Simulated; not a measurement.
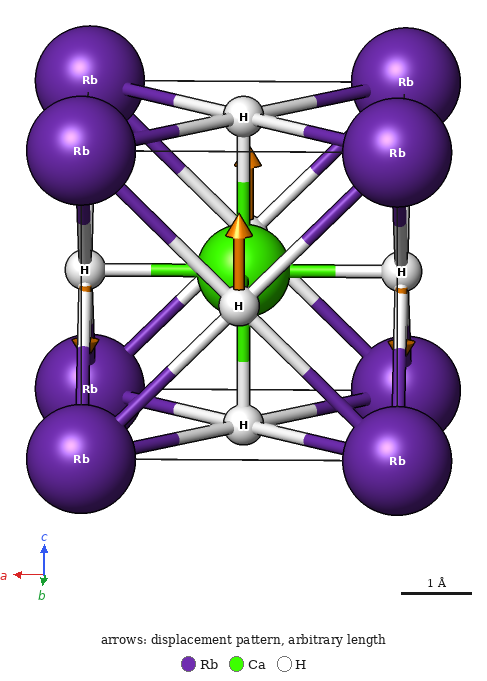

One vibrational mode of solid RbCaH₃ (a generated structure) at the zone centre. The orange arrows are the displacements of the atoms (eigenvector over the root of the mass), of arbitrary overall length and sign. Style: ball-and-stick. Shown: the cell of the calculation, from a free direction.

Level of theory: DFT PBE, scalar-relativistic, plane waves, PAW. Settings: plane-wave cutoff 420 eV; k-point mesh 6 × 6 × 6; occupations fixed; no spin polarisation.

Frequencies are those without the non-analytic (LO–TO) term.

Describe the mode and give its frequency.

Answer. This is the T₂u mode (triply degenerate; one member of the set is drawn) at 47.8 meV, optical level 2 of 4, counted from below, silent by symmetry (neither infrared- nor Raman-active). The Rb and Ca atoms stay at rest; atoms of one kind move against one another, with no net shift of their sublattice.

The PBE phonon run behind this took 3.5 min of wall time on one thread of Arm Neoverse V1, with a peak memory of 0.78 GiB. The host was shared with other jobs. The program was a development build.
